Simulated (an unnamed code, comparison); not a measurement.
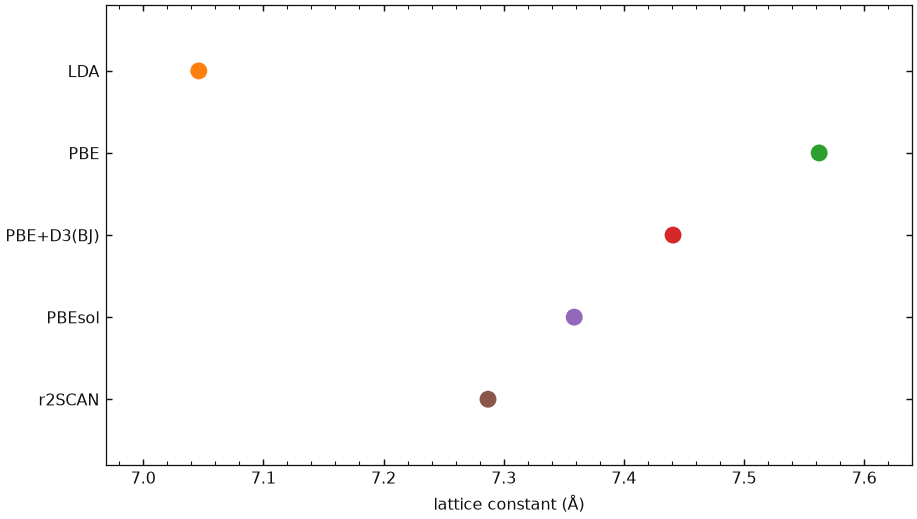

The plot gives the lattice constant c (R-3, standard setting, hexagonal axes) of KBrF₆ (K[AsF6] type), space group R-3 (No. 148) by several levels of theory; the measured value is left out.

Computed with the unnamed code: density functional and related methods for the ideal system with static nuclei, beside a published experiment.

```
                setting  value
measurement temperature  100 K
```

The measurement: single-crystal XRD; grown from BrF5 solution.

Settings: LDA: 420 eV, k mesh 6×6×6, own relaxed cell; PBE: 420 eV, k mesh 6×6×6, own relaxed cell; PBE+D3(BJ): 420 eV, k mesh 6×6×6, own relaxed cell; PBEsol: 420 eV, k mesh 6×6×6, own relaxed cell; r2SCAN: 500 eV, k mesh 6×6×6, own relaxed cell.

Where does the measured value lie?

Answer. The measured value is 7.287 ± 0.002 Å. Nearest: r2SCAN. From nearest to farthest: r2SCAN 7.287 (under 0.05 % off); PBEsol 7.359 (+1.0 %); PBE+D3(BJ) 7.441 (+2.1 %); LDA 7.046 (−3.3 %); PBE 7.563 (+3.8 %) (values in Å). The measurement lies within the span of the levels: LDA falls short and PBE overshoots, the usual pattern of over- and underbinding.

Keep in mind: about the measurement and the calculation: same hexagonal-axes lattice constant of the same phase; measured at 100 K, computed for static nuclei; runs made as convergence tests (coarser mesh, lower cutoff, thinner slab) are left out here.

Notes kept with the whole set of runs made for this paper; some concern runs or levels that aren't shown here:
- The PBE, cutoff lowered to 240 eV run 'relax cell and atoms' ended as not converged.
- The levels marked 'coarse k mesh' or 'cutoff lowered' are unconverged on purpose, to show what the saving costs.

Wall-clock times with 8 atoms in the input, where recorded: PBE single point (2 runs), 2.7 to 4.9 s each on 1 to 4 threads; PBE cell relaxation (5 runs), 2.4 to 56 s each on 1 to 4 threads; PBE+D3(BJ) cell relaxation, 54 s on 4 threads; PBEsol cell relaxation, 59 s on 4 threads; LDA cell relaxation, 60 s on 4 threads; r2SCAN cell relaxation, 1.7 min on 4 threads. They ran on Arm Neoverse V2 or Intel Xeon 6975P-C (Granite Rapids). This isn't a like-for-like benchmark. The hosts were shared with other jobs. The unnamed code was a development build.
